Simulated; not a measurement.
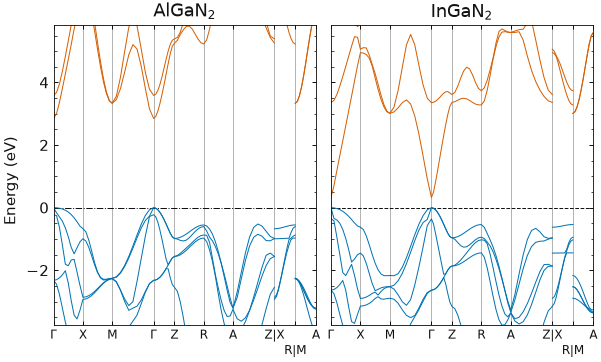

Band structures of two compounds with space group P-4m2 and 4 atoms in the cell that differ in one element, each in its own cell. Zero is the valence-band top, or the Fermi level for a metal. Level of theory: DFT, PBE, plane waves, PAW, no spin polarisation.

Question: What does putting In in place of Al do to the gap?

Answer: Gaps along the path: AlGaN₂ 2.85 eV (direct), at 10.9 Å³ per atom; InGaN₂ 0.32 eV (direct), at 13.4 Å³ per atom. Going from Al to the heavier In narrows the gap by 2.53 eV.

Run times: of two timed runs behind this (PBE band structure), the shorter needed 3.6 s of wall time and the longer 5.8 s, on 2 threads of Arm Neoverse V2 (where recorded). Some shared hosts; development build.
